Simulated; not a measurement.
# MoTe2: a changed input and its effect

System: MoTe2 (P6₃/mmc, 6 atoms in the cell).
Method of the first run: DFT, r2SCAN, plane waves, PAW, no spin polarisation.

The structure was built on a prototype by a generator. The geometry comes from this level: r2scan-rvv10 (a point of a series of strains). Text and figures count atoms from 1; the logs count them from 0 in places.

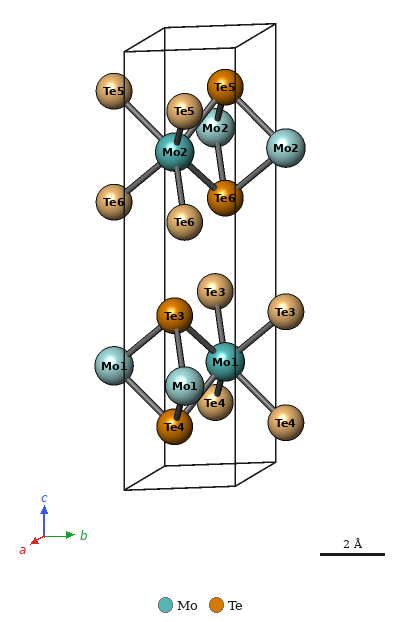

The structure (ball-and-stick view of the cell of the calculation, seen slightly off an axis; neighbours outside the cell are drawn fainter; atoms are numbered from 1 in the order of the input). An atom can appear more than once, as a periodic image. Near neighbours in the periodic cell (some may lie outside the picture): Mo has 6 Te at 2.72 Å; Te has 3 Mo at 2.72 Å.

## The input, the first run
```yaml
crystal:
  lattice:
    - [3.5421311455, 0.0, 0.0]
    - [-1.7710655727, 3.0675755555, 0.0]
    - [0.0, 0.0, 14.1766719662]
  atoms:
    - { symbol: Mo, position: [0.3333333333, 0.6666666667, 0.25] }
    - { symbol: Mo, position: [0.6666666667, 0.3333333333, 0.75] }
    - { symbol: Te, position: [0.6666666667, 0.3333333333, 0.3765845055] }
    - { symbol: Te, position: [0.6666666667, 0.3333333333, 0.1234154945] }
    - { symbol: Te, position: [0.3333333333, 0.6666666667, 0.8765845055] }
    - { symbol: Te, position: [0.3333333333, 0.6666666667, 0.6234154945] }
kpoints:
  mp_grid: { grid: [12, 12, 2] }
  band_path:
    path:
      - [0.0, 0.0, 0.0]
      - [0.5, 0.0, 0.0]
      - [0.3333333333, 0.3333333333, 0.0]
      - [0.0, 0.0, 0.5]
      - [0.5, 0.0, 0.5]
      - [0.3333333333, 0.3333333333, 0.5]
      - [0.195312, 0.197917, 0.0]
    npoints: 1
hamiltonian:
  xc: r2scan
scf:
  occupations: { method: fixed }
  n_extra_bands: 5
output:
  forces: true
  stress: true
  eigenvalues: true
```

Command:
```bash
dft run input.yaml --threads 2 --pin off --max-ram 20275MiB --backend cpu --events-out ev --progress --plain --runs-dir out
```

Hardware: 2 threads of AMD EPYC (Zen 3), 144 GiB of memory available, shared host.

## Output, shortened to warnings, some set-up lines, iterations and results (the first run)
```
Basis set: ecut = 500 eV, 3939 PW (Γ), exchange–correlation on 108×108×432 points (64 copies of the dense FFT grid, shifted against one another)
Symmetry: 24 space group operations
k-points: 38 of 288
Initial density: superposition of atomic densities (neutral atoms: chi_scale 0, normalization atom), corrected by the library's trained network
[...]
SCF iter   1: F=—  HF=-37916.211598 eV  |F-HF|=—  |Δ(HF+E_count)|=         —  Δρ=8.30e-3  dr2=1.97e-1  dr2_τ=3.91e-2  ethr=1.77e-3  ⟨swp⟩=5.1  Hψ=6306  notcnv=0  defer=74
SCF iter   2: F=—  HF=-37916.268054 eV  |F-HF|=—  |Δ(HF+E_count)|=   5.65e-2  Δρ=4.07e-3  dr2=2.27e-2  dr2_τ=9.32e-3  ethr=2.14e-4  ⟨swp⟩=2.8  Hψ=3096  notcnv=0  defer=111
SCF iter   3: F=—  HF=-37916.271416 eV  |F-HF|=—  |Δ(HF+E_count)|=   3.36e-3  Δρ=2.48e-3  dr2=4.04e-3  dr2_τ=2.48e-4  ethr=2.47e-5  ⟨swp⟩=2.1  Hψ=2420  notcnv=0  defer=113
SCF iter   4: F=—  HF=-37916.276101 eV  |F-HF|=—  |Δ(HF+E_count)|=   4.68e-3  Δρ=3.42e-4  dr2=1.34e-4  dr2_τ=7.45e-6  ethr=4.39e-6  ⟨swp⟩=2.3  Hψ=2909  notcnv=0  defer=112
SCF iter   5: F=—  HF=-37916.276193 eV  |F-HF|=—  |Δ(HF+E_count)|=   9.21e-5  Δρ=7.43e-5  dr2=1.06e-5  dr2_τ=2.28e-7  ethr=1.45e-7  ⟨swp⟩=3.0  Hψ=3822  notcnv=0  defer=112
SCF iter   6: F=—  HF=-37916.276293 eV  |F-HF|=—  |Δ(HF+E_count)|=   1.01e-4  Δρ=1.85e-5  dr2=7.91e-7  dr2_τ=1.78e-8  ethr=1.15e-8  ⟨swp⟩=2.0  Hψ=2589  notcnv=0  defer=82
SCF iter   7: F=-37916.276294 eV  HF=-37916.276294 eV  |F-HF|=1.99e-8  |Δ(HF+E_count)|=   7.44e-7  Δρ=4.55e-6  dr2=3.62e-8  dr2_τ=1.79e-9  ethr=1.09e-10  ⟨swp⟩=11.3  Hψ=9605  …
SCF 1 converged in 7 iterations: F = -37916.276294 eV  dr2 = 3.62e-8
NSCF: frozen V_eff on 7 k-points
SCF converged after 7 iterations
Free energy (F): -37916.276294 eV
Harris-Foulkes:  -37916.276294 eV  (|F-HF|=1.99e-8)
Internal energy: -37916.276294 eV  (E = F + TS)
E sigma→0 (E₀):  -37916.276294 eV
Fermi energy:    11.885834 eV
--- Per-component energies (eV) ---
  E_band       = -1262.296557
  E_kinetic    = 1605.501263
  E_local      = -7738.562994  (includes V_loc(G=0)·N_el)
  E_nonlocal   = -953.587743
  E_hartree    = 4290.594633
  E_xc         = -818.720514
  E_vxc        = -960.081502  (∫ρ·V_xc dr)
  E_paw        = -25182.348696  (= ΣΔE_a)
  E_vpaw       = -1857.749045  (= ΣTr[D̂ρ^β])
  E_aug_tail   = -0.000156  (compensation charges beyond the density's cutoff)
  E_vtau       = 60.986860  (kinetic-family band-sum trace: ∫τ·v_τ [+ j·A + Jᵃ·Aᵃ] dr)
  E_ewald      = -9119.849101
  E_core_change = 0.697015  (= ΣΔE_core)
  E_smearing   = -0.000000  (= −TS)
  E_closure    = -0.000000  (closes the sum)
  Σ components = -37916.276294   (vs F -37916.276294, Δ=0.00e0)
--- Forces (eV/Å), atoms counted from 1 ---
  atom   1  Mo    -0.00000000     0.00000000     0.00000000
  atom   2  Mo     0.00000000    -0.00000000     0.00000000
  atom   3  Te     0.00000000    -0.00000000    -0.03360134
  atom   4  Te     0.00000000    -0.00000000     0.03360134
  atom   5  Te    -0.00000000     0.00000000    -0.03360134
  atom   6  Te    -0.00000000     0.00000000     0.03360134
  max |Σ_I F_I| component: 4.63e-18 eV/Å
--- Stress (GPa, compression-positive) ---
        1.201186       0.000000       0.000000
        0.000000       1.201186       0.000000
        0.000000       0.000000       1.093656
  P = ⅓ Tr σ = 1.1653 GPa (11.653 kbar)
```

For the second run the input was changed thus:
```diff
-    - [0.0, 0.0, 14.1766719662]
+    - [0.0, 0.0, 14.6019721252]
-    - { symbol: Te, position: [0.6666666667, 0.3333333333, 0.3765845055] }
-    - { symbol: Te, position: [0.6666666667, 0.3333333333, 0.1234154945] }
-    - { symbol: Te, position: [0.3333333333, 0.6666666667, 0.8765845055] }
-    - { symbol: Te, position: [0.3333333333, 0.6666666667, 0.6234154945] }
+    - { symbol: Te, position: [0.6666666667, 0.3333333333, 0.3731332326] }
+    - { symbol: Te, position: [0.6666666667, 0.3333333333, 0.1268667674] }
+    - { symbol: Te, position: [0.3333333333, 0.6666666667, 0.8731332326] }
+    - { symbol: Te, position: [0.3333333333, 0.6666666667, 0.6268667674] }
-      - [0.195312, 0.197917, 0.0]
+      - [0.195312, 0.195313, 0.0]
+  write_density: true
+  write_potential: true
+  elf: true
+  volumetric_format: npy
```

Predict how the results change.

With the same functional and potentials, the second run lies 3.6 meV per atom lower. The gap on the mesh goes from 0.93 to 1.05 eV. The pressure goes from 1.17 to 0.65 GPa. The volume per atom goes from 25.67 to 26.44 Å³. The number of SCF iterations is the same. The plane waves at Γ go from 3939 to 4049.

## Output, shortened to warnings, some set-up lines, iterations and results (the second run)
```
Basis set: ecut = 500 eV, 4049 PW (Γ), exchange–correlation on 108×108×432 points (64 copies of the dense FFT grid, shifted against one another)
Symmetry: 24 space group operations
k-points: 38 of 288
Initial density: superposition of atomic densities (neutral atoms: chi_scale 0, normalization atom), corrected by the library's trained network
[...]
SCF iter   1: F=—  HF=-37916.230389 eV  |F-HF|=—  |Δ(HF+E_count)|=         —  Δρ=7.80e-3  dr2=1.59e-1  dr2_τ=3.81e-2  ethr=1.77e-3  ⟨swp⟩=5.1  Hψ=6303  notcnv=0  defer=78
SCF iter   2: F=—  HF=-37916.289826 eV  |F-HF|=—  |Δ(HF+E_count)|=   5.94e-2  Δρ=3.92e-3  dr2=2.14e-2  dr2_τ=7.93e-3  ethr=1.73e-4  ⟨swp⟩=2.9  Hψ=3156  notcnv=0  defer=110
SCF iter   3: F=—  HF=-37916.293226 eV  |F-HF|=—  |Δ(HF+E_count)|=   3.40e-3  Δρ=2.42e-3  dr2=3.51e-3  dr2_τ=2.39e-4  ethr=2.33e-5  ⟨swp⟩=2.2  Hψ=2414  notcnv=0  defer=113
SCF iter   4: F=—  HF=-37916.297870 eV  |F-HF|=—  |Δ(HF+E_count)|=   4.64e-3  Δρ=3.27e-4  dr2=1.08e-4  dr2_τ=7.02e-6  ethr=3.81e-6  ⟨swp⟩=2.0  Hψ=2892  notcnv=0  defer=112
SCF iter   5: F=—  HF=-37916.297972 eV  |F-HF|=—  |Δ(HF+E_count)|=   1.01e-4  Δρ=6.58e-5  dr2=7.89e-6  dr2_τ=1.96e-7  ethr=1.18e-7  ⟨swp⟩=3.0  Hψ=4022  notcnv=0  defer=110
SCF iter   6: F=—  HF=-37916.298071 eV  |F-HF|=—  |Δ(HF+E_count)|=   9.91e-5  Δρ=1.66e-5  dr2=6.25e-7  dr2_τ=1.18e-8  ethr=8.58e-9  ⟨swp⟩=2.0  Hψ=2587  notcnv=0  defer=86
SCF iter   7: F=-37916.298072 eV  HF=-37916.298072 eV  |F-HF|=2.59e-8  |Δ(HF+E_count)|=   6.82e-7  Δρ=4.14e-6  dr2=2.13e-8  dr2_τ=1.39e-9  ethr=1.09e-10  ⟨swp⟩=15.6  Hψ=15285 …
SCF 1 converged in 7 iterations: F = -37916.298072 eV  dr2 = 2.13e-8
NSCF: frozen V_eff on 7 k-points
SCF converged after 7 iterations
Free energy (F): -37916.298072 eV
Harris-Foulkes:  -37916.298072 eV  (|F-HF|=2.59e-8)
Internal energy: -37916.298072 eV  (E = F + TS)
E sigma→0 (E₀):  -37916.298072 eV
Fermi energy:    11.309326 eV
--- Per-component energies (eV) ---
  E_band       = -1306.954433
  E_kinetic    = 1604.761359
  E_local      = -8272.811088  (includes V_loc(G=0)·N_el)
  E_nonlocal   = -953.639696
  E_hartree    = 4535.530920
  E_xc         = -818.323405
  E_vxc        = -959.595904  (∫ρ·V_xc dr)
  E_paw        = -25182.350578  (= ΣΔE_a)
  E_vpaw       = -1857.773600  (= ΣTr[D̂ρ^β])
  E_aug_tail   = -0.000152  (compensation charges beyond the density's cutoff)
  E_vtau       = 61.040445  (kinetic-family band-sum trace: ∫τ·v_τ [+ j·A + Jᵃ·Aᵃ] dr)
  E_ewald      = -8830.162447
  E_core_change = 0.697015  (= ΣΔE_core)
  E_smearing   = -0.000000  (= −TS)
  E_closure    = -0.000000  (closes the sum)
  Σ components = -37916.298072   (vs F -37916.298072, Δ=0.00e0)
--- Forces (eV/Å), atoms counted from 1 ---
  atom   1  Mo    -0.00000000     0.00000000     0.00000000
  atom   2  Mo     0.00000000    -0.00000000     0.00000000
  atom   3  Te     0.00000000    -0.00000000    -0.02458607
  atom   4  Te     0.00000000    -0.00000000     0.02458607
  atom   5  Te    -0.00000000     0.00000000    -0.02458607
  atom   6  Te    -0.00000000     0.00000000     0.02458607
  max |Σ_I F_I| component: 6.94e-18 eV/Å
--- Stress (GPa, compression-positive) ---
        0.918060       0.000000       0.000000
        0.000000       0.918060       0.000000
        0.000000       0.000000       0.116472
  P = ⅓ Tr σ = 0.6509 GPa (6.509 kbar)
```

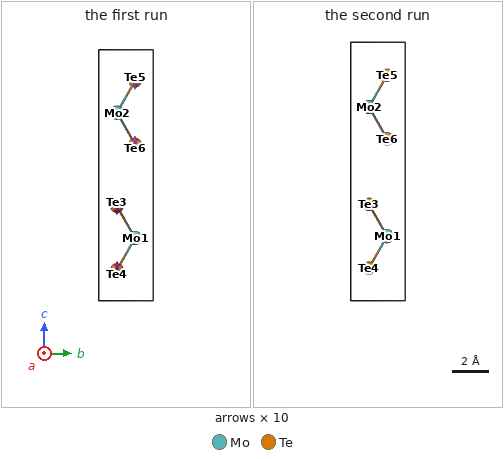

The two input geometries at one scale (ball-and-stick view of the cell of the calculation, along the a axis). The pink arrows on the first give the shifts of the atoms relative to the cell, magnified 10 times. The largest moves relative to the cell, 0.050 Å, are those of Te3, Te4, Te5 and Te6. Mo stays in place. Cell: a = b stay at 3.542 Å, c 14.177 → 14.602 Å (+3.0 %). Volume +3.0 %.

## The two runs side by side

| quantity | the first run | the second run |
| --- | --- | --- |
| outcome | converged | converged |
| free energy per atom (eV) | −6319.3794 | −6319.3830 |
| gap on the mesh (eV) | 0.93 | 1.05 |
| pressure (GPa) | 1.17 | 0.65 |
| volume per atom (Å³) | 25.67 | 26.44 |
| largest force (eV/Å) | 0.034 | 0.025 |
| SCF iterations | 7 | 7 |
| irreducible k-points | 38 | 38 |
| plane waves at Γ | 3939 | 4049 |
| wall time (shared host) | 12 s | 13 s |
